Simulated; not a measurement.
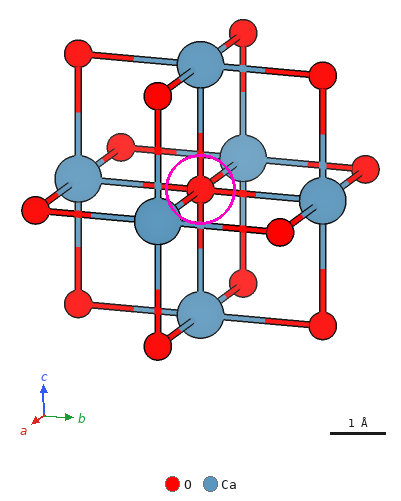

Perfect CaO. The picture is a ball-and-stick view of the atoms within 3.8 Å of one point, seen slightly off an axis.

These are results of an electronic-structure code, DFT, PBEsol, PAW, plane waves, not measurements. (plane-wave cutoff 420 eV; k-point mesh 1 × 1 × 1; mesh shifted by (0.25, 0.25, 0.25); collinear spin) Fermi-Dirac smearing of 0.01 eV. A uniform background neutralises the charged cell. The axes drawn are those of the host's conventional cell.

An oxygen atom is replaced by calcium at the ringed place, in charge state +1. The supercell has 64 sites, and the atoms are relaxed at the host's cell.

### Predict the relaxed surroundings of the defect.

In the host the O atom has 6 Ca at 2.38 Å; the Ca atom ends with 3 O at 2.13 Å, 4 Ca at 2.48 to 2.54 Å. Of the host's atoms, a calcium atom moves furthest from its site, by 0.46 Å. The Ca atom itself moves about 1.96 Å from where it was put, the exact value depending on how a shift of the host is counted. The cell's net moment is 1.00 μB.

The relaxed defect, seen from the same direction:

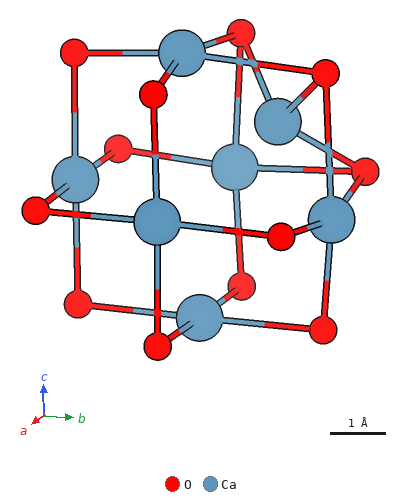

Limits of the set-up: the cell is charged, on a uniform background, and energies carry no finite-size correction.

Time and hardware: the PBEsol relaxation behind this (64 atoms in its input) took 20 s (wall time) on one NVIDIA GB200 GPU, with 8 threads of Arm Neoverse V2. Command: `dft run in.yaml --threads 8 --pin off --max-ram 118750MiB --runs-dir r --events-out ev --progress --plain --backend cuda --devices 0, --max-vram 170GiB`. The machine was shared, so the time is rough. The program was a development build.
